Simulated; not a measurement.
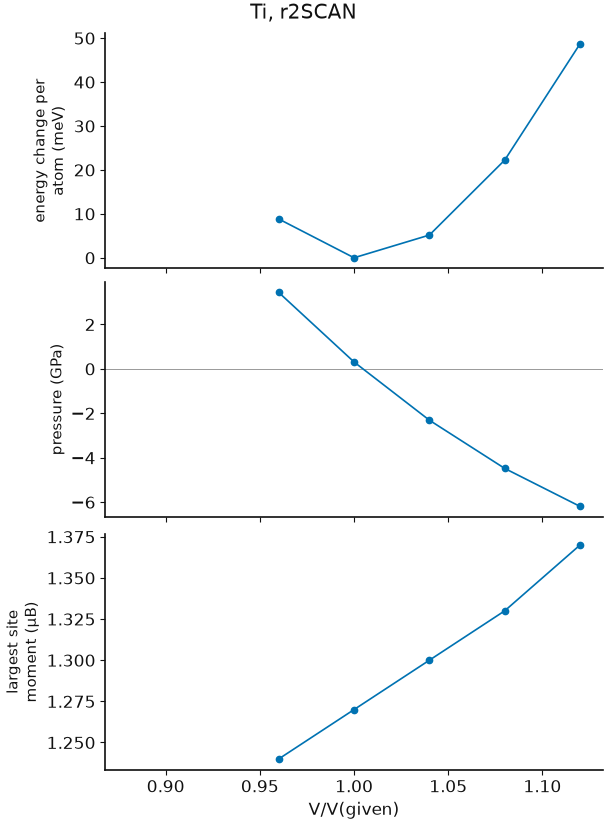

Plotted: energy change per atom, pressure and largest site moment against V/V(given) for Ti, space group Pm-3m (No. 221).

Cell as given: a = 2.690 Å, b = 2.690 Å, c = 2.690 Å, α = 90.00°, β = 90.00°, γ = 90.00°; 1 atom.

How it was computed, with an electronic-structure code: plane-wave DFT, scalar-relativistic PAW made under PBE with cores redone for the functional, no dispersion; the given relaxed cell is scaled uniformly, energy at zero smearing counts from the unscaled cell, pressure at the given Fermi-Dirac smearing is positive in compression. Level: r2SCAN, spin-polarised. The state reached is ferromagnetic.

| setting | value |
| --- | --- |
| wave cutoff | 500 eV |
| smearing width | 0.05 eV |
| k mesh | 19×19×19 |

V(given) is 19.46 Å³/atom.

The points at V/V(given) 0.88 and 0.92 are left out of the plot. What values does the calculation give there?

```
V/V(given)  energy change per atom (meV)  pressure (GPa)  largest site moment (μB)
      0.88                         80.60           10.87                      1.14
      0.92                         34.64            7.19                      1.21
```

Time and hardware: 7 timed runs behind this (r2SCAN equation of state) took 5.8 to 9.8 s of wall time each (median 6.8 s), on 2 threads of Intel Xeon Platinum 8259CL (Skylake/Cascade Lake). Launch command: `dft run input.yaml --threads 2 --pin off --max-ram 6144MiB --backend cpu --events-out ev --progress --plain --runs-dir out`. The hosts were shared, and the program was a development build.
